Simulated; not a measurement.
## What a change does: single-point calculation on EuSe

System: EuSe (2 atoms in the cell).
Method of run A: DFT PBE+U, scalar-relativistic, plane waves, PAW, Ueff = 6 eV on Eu f, spin-polarised.

Text and figures count atoms from 1; the logs count them from 0 in places.

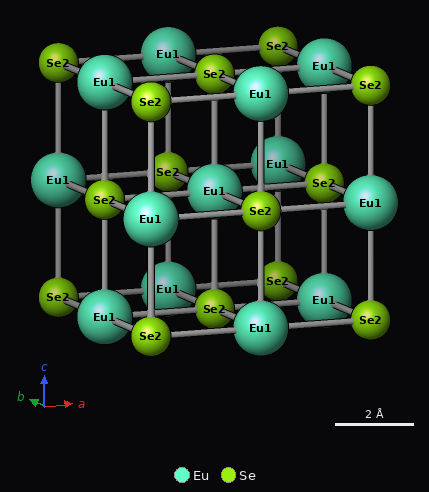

Fig. 1: The input geometry (ball-and-stick view of the cell 4 times as large as that of the calculation, set on its symmetry axes, seen slightly off an axis; atoms are numbered from 1 in the order of the input). An atom can appear more than once, as a periodic image.

**The input, run A**
```yaml
crystal:
  lattice:
    - [0.0, 3.0890002107, 3.0890002107]
    - [3.0890002107, 0.0, 3.0890002107]
    - [3.0890002107, 3.0890002107, 0.0]
  atoms:
    - { symbol: Eu, position: [0.5, 0.5, 0.5], spin: 7.0 }
    - { symbol: Se, position: [0.0, 0.0, 0.0] }
basis:
  ecutwfc: 420
  ecutrho_ratio: 4
kpoints:
  mp_grid: { grid: [4, 4, 4] }
hamiltonian:
  xc: pbe
  hubbard: { sites: [{ species: Eu, l: f, u_eff: 6.0 }] }
scf:
  occupations: { method: gaussian, width: 0.05 }
output:
  forces: true
  stress: true
  eigenvalues: true
  populations: true
  hubbard: { sites: [{ species: Eu, l: f }] }
magnetization:
  spin_polarized: true
```

Command:
```bash
dft run input.yaml --threads 4 --pin off --max-ram 6144MiB --backend cpu --events-out ev --progress --plain --runs-dir out
```

Hardware: 4 threads of Arm Neoverse V2, 24 GiB of memory available, shared host.

**Output, shortened to warnings, some set-up lines, iterations and results (run A)**
```
Basis set: ecut = 420 eV, 1139 PW (Γ), exchange–correlation on 60×60×60 points (8 copies of the dense FFT grid, shifted against one another)
Symmetry: 48 space group operations
k-points: 8 of 64
Initial density: superposition of atomic densities (chi_scale 0.1, normalization cell)
[...]
SCF iter   1: F=—  HF=-14237.607507 eV  |F-HF|=—  |Δ(HF+E_count)|=         —  Δρ=5.30e-2 (↑5.30e-2 ↓3.08e-2)  dr2=1.87e0  dr2_m=5.28e-1  M=7.000 μB ∫|m|=7.092 μB  β_m=0.30  …
SCF iter   2: F=—  HF=-14238.116446 eV  |F-HF|=—  |Δ(HF+E_count)|=   5.09e-1  Δρ=2.62e-2 (↑2.62e-2 ↓1.83e-2)  dr2=2.82e-1  dr2_m=2.00e-1  M=7.000 μB ∫|m|=7.106 μB  β_m=0.39  …
SCF iter   3: F=—  HF=-14238.894402 eV  |F-HF|=—  |Δ(HF+E_count)|=   7.78e-1  Δρ=1.38e-2 (↑1.38e-2 ↓8.13e-3)  dr2=5.19e-2  dr2_m=5.10e-2  M=7.000 μB ∫|m|=7.136 μB  β_m=0.58  …
SCF iter   4: F=—  HF=-14239.379703 eV  |F-HF|=—  |Δ(HF+E_count)|=   4.85e-1  Δρ=5.53e-3 (↑5.53e-3 ↓1.83e-3)  dr2=1.47e-2  dr2_m=5.24e-3  M=7.000 μB ∫|m|=7.144 μB  β_m=0.63  …
SCF iter   5: F=—  HF=-14239.404823 eV  |F-HF|=—  |Δ(HF+E_count)|=   2.51e-2  Δρ=2.80e-3 (↑2.80e-3 ↓9.74e-4)  dr2=3.09e-3  dr2_m=1.58e-3  M=7.000 μB ∫|m|=7.142 μB  β_m=0.74  …
SCF iter   6: F=—  HF=-14239.408265 eV  |F-HF|=—  |Δ(HF+E_count)|=   3.44e-3  Δρ=7.23e-4 (↑7.23e-4 ↓1.90e-4)  dr2=2.84e-4  dr2_m=7.12e-5  M=7.000 μB ∫|m|=7.132 μB  β_m=0.64  …
SCF iter   7: F=—  HF=-14239.408250 eV  |F-HF|=—  |Δ(HF+E_count)|=   1.49e-5  Δρ=2.14e-4 (↑2.14e-4 ↓8.40e-5)  dr2=2.58e-5  dr2_m=7.53e-6  M=7.000 μB ∫|m|=7.131 μB  β_m=0.82  …
SCF iter   1: F=—  HF=-14239.408252 eV  |F-HF|=—  |Δ(HF+E_count)|=         —  Δρ=2.42e-4 (↑2.42e-4 ↓8.46e-5)  dr2=3.26e-5  dr2_m=9.32e-6  M=7.000 μB ∫|m|=7.131 μB  …
SCF iter   2: F=—  HF=-14239.408293 eV  |F-HF|=—  |Δ(HF+E_count)|=   4.10e-5  Δρ=3.73e-4 (↑3.73e-4 ↓7.76e-5)  dr2=1.02e-4  dr2_m=1.35e-5  M=7.000 μB ∫|m|=7.131 μB  β_m=0.30  …
SCF iter   3: F=—  HF=-14239.408248 eV  |F-HF|=—  |Δ(HF+E_count)|=   4.53e-5  Δρ=3.03e-5 (↑3.03e-5 ↓8.53e-6)  dr2=7.93e-7  dr2_m=8.94e-8  M=7.000 μB ∫|m|=7.130 μB  β_m=0.31  …
SCF iter   4: F=-14239.408247 eV  HF=-14239.408247 eV  |F-HF|=5.02e-9  |Δ(HF+E_count)|=   1.93e-7  Δρ=1.37e-5 (↑1.37e-5 ↓5.24e-6)  dr2=9.39e-8  dr2_m=3.87e-8  M=7.000 μB …
SCF 1 converged in 4 iterations: F = -14239.408247 eV  dr2 = 9.39e-8
SCF converged after 11 iterations (7 of them in the search for the orbital order of the open f shells)
Magnetization: 7.0000 μB (20.0000 up, 13.0000 down)
Absolute magnetization: 7.1261 μB (∫|ρ↑−ρ↓|, with the PAW one-centre terms)
Spin contamination: 0.0084 ħ² per cell (⟨S²⟩ above its minimum at these occupations)
Per-site moments (μB) at R_I (Å): [(6.891553533234645, 1.27421258691375), (-0.060575164227376986, 1.27421258691375)]
Free energy (F): -14239.408247 eV
Harris-Foulkes:  -14239.408247 eV  (|F-HF|=5.02e-9)
Internal energy: -14239.408247 eV  (E = F + TS)
E sigma→0 (E₀):  -14239.408247 eV
Fermi energy:    9.743119 eV
--- Per-component energies (eV) ---
  E_band       = -382.912252
  E_kinetic    = 470.310229
  E_local      = -4405.859766  (includes V_loc(G=0)·N_el)
  E_nonlocal   = -115.474994
  E_hartree    = 1999.454699
  E_xc         = -281.987805
  E_vxc        = -301.828198  (∫ρ·V_xc dr)
  E_hubbard    = 0.099843  (on-site DFT+U / exact-exchange correction)
  E_vhub       = -20.772930  (the Hubbard potential's part of the band-sum identity)
  E_paw        = -8303.050057  (= ΣΔE_a)
  E_vpaw       = -8.180492  (= ΣTr[D̂ρ^β])
  E_aug_tail   = -0.000589  (compensation charges beyond the density's cutoff)
  E_ewald      = -3602.899808
  E_smearing   = -0.000000  (= −TS)
  E_closure    = -0.000000  (closes the sum)
  Σ components = -14239.408247   (vs F -14239.408247, Δ=0.00e0)
--- Forces (eV/Å), atoms counted from 1 ---
  atom   1  Eu     0.00000000     0.00000000     0.00000000
  atom   2  Se    -0.00000000     0.00000000    -0.00000000
  max |Σ_I F_I| component: 3.46e-29 eV/Å
--- Stress (GPa, compression-positive) ---
        1.226992       0.000000      -0.000000
       -0.000000       1.226992       0.000000
        0.000000       0.000000       1.226992
  P = ⅓ Tr σ = 1.2270 GPa (12.270 kbar)
Occupation matrices written to [file]
--- Löwdin populations: 2 sites ---
  site symbol       q [e]    m [muB]
     0     Eu     16.6691     7.0765
     1     Se     16.3033    -0.0819
  spilling = 0.000838 (of n_electrons = 33.000000)
--- Occupation matrices: 1 shell (run DFT+U table (all-electron-ortho-atomic); ε = 1.89e-2) ---
  Eu0 f_4F: site group Oh (m-3m)
  Eu0 f_4F up     Tr n = 6.9787  λ = 0.996 0.996 0.996 0.998 0.998 0.998 0.998  [7× z3 0.14 (T1u 0.43) T1u(0.43)]
  Eu0 f_4F dn     Tr n = 0.0121  λ = 0.000 0.001 0.001 0.001 0.003 0.003 0.003  [7× z3 0.14 (T1u 0.43) T1u(0.43)]
  Tr n, λ and their labels are of the run-group-symmetrised matrices; stabiliser: 48 of 96 elements of G0×{1,Θ} (closed), max defect 4.0e-15 at τ = 4.0e-3
```

The input of run B differs as follows (lines with − go, lines with + come):
```diff
-  hubbard: { sites: [{ species: Eu, l: f, u_eff: 6.0 }] }
+  write_density: true
+  write_potential: true
+  elf: true
+  volumetric_format: npy
```

Predict how the results change.

The total energies belong to different models, so their difference says nothing on which is more stable or more accurate. The gap of 0.74 eV on the mesh closes. The pressure goes from 1.23 to −1.37 GPa.

**Output, shortened to warnings, some set-up lines, iterations and results (run B)**
```
Basis set: ecut = 420 eV, 1139 PW (Γ), exchange–correlation on 60×60×60 points (8 copies of the dense FFT grid, shifted against one another)
Symmetry: 48 space group operations
k-points: 8 of 64
Initial density: superposition of atomic densities (chi_scale 0.1, normalization cell)
[...]
SCF iter   1: F=—  HF=-14238.540146 eV  |F-HF|=—  |Δ(HF+E_count)|=         —  Δρ=4.10e-2 (↑4.10e-2 ↓2.07e-2)  dr2=7.32e-1  dr2_m=4.17e-1  M=6.905 μB ∫|m|=7.005 μB  β_m=0.30  …
SCF iter   2: F=—  HF=-14238.851529 eV  |F-HF|=—  |Δ(HF+E_count)|=   3.11e-1  Δρ=2.69e-2 (↑2.69e-2 ↓1.49e-2)  dr2=3.88e-1  dr2_m=1.85e-1  M=6.906 μB ∫|m|=7.013 μB  β_m=0.52  …
SCF iter   3: F=—  HF=-14239.352642 eV  |F-HF|=—  |Δ(HF+E_count)|=   5.01e-1  Δρ=1.50e-2 (↑1.50e-2 ↓4.70e-3)  dr2=1.46e-1  dr2_m=3.55e-2  M=6.906 μB ∫|m|=7.043 μB  β_m=0.67  …
SCF iter   4: F=—  HF=-14239.604120 eV  |F-HF|=—  |Δ(HF+E_count)|=         —  Δρ=5.00e-3 (↑5.00e-3 ↓2.91e-3)  dr2=4.78e-2  dr2_m=1.61e-3  M=6.910 μB ∫|m|=7.056 μB  β_m=0.67  …
SCF iter   5: F=—  HF=-14239.634954 eV  |F-HF|=—  |Δ(HF+E_count)|=   3.08e-2  Δρ=3.04e-3 (↑3.04e-3 ↓1.79e-3)  dr2=2.31e-2  dr2_m=3.96e-4  M=6.922 μB ∫|m|=7.061 μB  β_m=0.83  …
SCF iter   6: F=—  HF=-14239.645776 eV  |F-HF|=—  |Δ(HF+E_count)|=   1.08e-2  Δρ=1.09e-3 (↑1.09e-3 ↓8.72e-4)  dr2=3.58e-3  dr2_m=1.01e-4  M=6.956 μB ∫|m|=7.086 μB  β_m=0.76  …
SCF iter   7: F=—  HF=-14239.644072 eV  |F-HF|=—  |Δ(HF+E_count)|=   1.70e-3  Δρ=9.20e-4 (↑9.20e-4 ↓5.59e-4)  dr2=8.66e-4  dr2_m=7.17e-5  M=6.964 μB ∫|m|=7.093 μB  β_m=0.88  …
SCF iter   8: F=—  HF=-14239.645622 eV  |F-HF|=—  |Δ(HF+E_count)|=   1.55e-3  Δρ=3.81e-4 (↑3.81e-4 ↓2.39e-4)  dr2=2.41e-4  dr2_m=2.07e-5  M=6.965 μB ∫|m|=7.098 μB  β_m=0.78  …
SCF iter   9: F=—  HF=-14239.645532 eV  |F-HF|=—  |Δ(HF+E_count)|=   8.98e-5  Δρ=3.26e-4 (↑3.26e-4 ↓1.25e-4)  dr2=1.08e-4  dr2_m=1.37e-5  M=6.964 μB ∫|m|=7.099 μB  β_m=0.78  …
SCF iter  10: F=—  HF=-14239.645594 eV  |F-HF|=—  |Δ(HF+E_count)|=   6.23e-5  Δρ=1.23e-4 (↑1.23e-4 ↓4.56e-5)  dr2=1.39e-5  dr2_m=1.78e-6  M=6.963 μB ∫|m|=7.098 μB  β_m=0.89  …
SCF iter  11: F=—  HF=-14239.642323 eV  |F-HF|=—  |Δ(HF+E_count)|=   3.27e-3  Δρ=4.08e-5 (↑4.08e-5 ↓1.29e-5)  dr2=1.02e-6  dr2_m=2.22e-7  M=6.962 μB ∫|m|=7.097 μB  β_m=0.94  …
SCF iter  12: F=—  HF=-14239.642325 eV  |F-HF|=—  |Δ(HF+E_count)|=   1.26e-6  Δρ=3.84e-6 (↑3.84e-6 ↓2.47e-6)  dr2=9.62e-9  dr2_m=2.77e-9  M=6.962 μB ∫|m|=7.096 μB  β_m=0.93  …
SCF iter  13: F=-14239.642325 eV  HF=-14239.642325 eV  |F-HF|=1.46e-8  |Δ(HF+E_count)|=   2.86e-8  Δρ=6.30e-6 (↑6.30e-6 ↓7.84e-7)  dr2=1.87e-8  dr2_m=5.52e-9  M=6.962 μB …
SCF 1 converged in 13 iterations: F = -14239.642325 eV  dr2 = 1.87e-8
SCF converged after 13 iterations
Magnetization: 6.9619 μB (19.9810 up, 13.0190 down)
Absolute magnetization: 7.0918 μB (∫|ρ↑−ρ↓|, with the PAW one-centre terms)
Spin contamination: 0.0114 ħ² per cell (⟨S²⟩ above its minimum at these occupations)
Per-site moments (μB) at R_I (Å): [(6.793519263985306, 1.27421258691375), (-0.06184522131291909, 1.27421258691375)]
Free energy (F): -14239.642325 eV
Harris-Foulkes:  -14239.642325 eV  (|F-HF|=1.46e-8)
Internal energy: -14239.640381 eV  (E = F + TS)
E sigma→0 (E₀):  -14239.641353 eV
Entropy (-TS):   -0.001944 eV (-0.972 meV/atom)
Fermi energy:    10.592415 eV
--- Per-component energies (eV) ---
  E_band       = -371.664755
  E_kinetic    = 471.582300
  E_local      = -4391.876621  (includes V_loc(G=0)·N_el)
  E_nonlocal   = -123.188333
  E_hartree    = 1988.600660
  E_xc         = -283.021166
  E_vxc        = -303.133208  (∫ρ·V_xc dr)
  E_paw        = -8298.836824  (= ΣΔE_a)
  E_vpaw       = -2.242182  (= ΣTr[D̂ρ^β])
  E_aug_tail   = -0.000589  (compensation charges beyond the density's cutoff)
  E_ewald      = -3602.899808
  E_smearing   = -0.001944  (= −TS)
  E_closure    = 0.000000  (closes the sum)
  Σ components = -14239.642325   (vs F -14239.642325, Δ=0.00e0)
--- Forces (eV/Å), atoms counted from 1 ---
  atom   1  Eu     0.00000000    -0.00000000     0.00000000
  atom   2  Se    -0.00000000     0.00000000     0.00000000
  max |Σ_I F_I| component: 8.70e-29 eV/Å
--- Stress (GPa, compression-positive) ---
       -1.372204       0.000000      -0.000000
        0.000000      -1.372204       0.000000
       -0.000000       0.000000      -1.372204
  P = ⅓ Tr σ = -1.3722 GPa (-13.722 kbar)
--- Löwdin populations: 2 sites ---
  site symbol       q [e]    m [muB]
     0     Eu     16.7062     7.0440
     1     Se     16.2621    -0.0928
  spilling = 0.000962 (of n_electrons = 33.000000)
--- Occupation matrices: 1 shell (Löwdin-built; ε = 2.00e-2, provisional) ---
  Eu0 f_4F: site group Oh (m-3m)
  Eu0 f_4F up     Tr n = 6.8610  λ = 0.970 0.970 0.970 0.979 0.991 0.991 0.991  [7× z3 0.14 (T1u 0.43) T1u(0.43)]
  Eu0 f_4F dn     Tr n = 0.0285  λ = 0.000 0.003 0.003 0.003 0.007 0.007 0.007  [7× z3 0.14 (T1u 0.43) T1u(0.43)]
  Tr n, λ and their labels are of the run-group-symmetrised matrices; stabiliser: 48 of 96 elements of G0×{1,Θ} (closed), max defect 3.8e-15 at τ = 4.2e-3
```

**The two runs side by side**

| quantity | run A | run B |
| --- | --- | --- |
| outcome | converged | converged |
| free energy per atom (eV) | −7119.7041 | −7119.8212 |
| energy per atom, smearing taken to zero (eV) | −7119.7041 | −7119.8207 |
| gap on the mesh (eV) | 0.74 | 0.00 |
| net moment of the cell (μB) | 7.00 | 6.96 |
| absolute moment of the cell (μB) | 7.13 | 7.09 |
| pressure (GPa) | 1.23 | −1.37 |
| largest force (eV/Å) | 0.000 | 0.000 |
| irreducible k-points | 8 | 8 |
| plane waves at Γ | 1139 | 1139 |
| SCF iterations | – | 13 |
| wall time (shared host) | 1.8 s | 1.1 s |

For run A: Warnings: no lower state was ruled out. DFT+U on an f shell has many self-consistent states, and spin–orbit coupling is left out here.
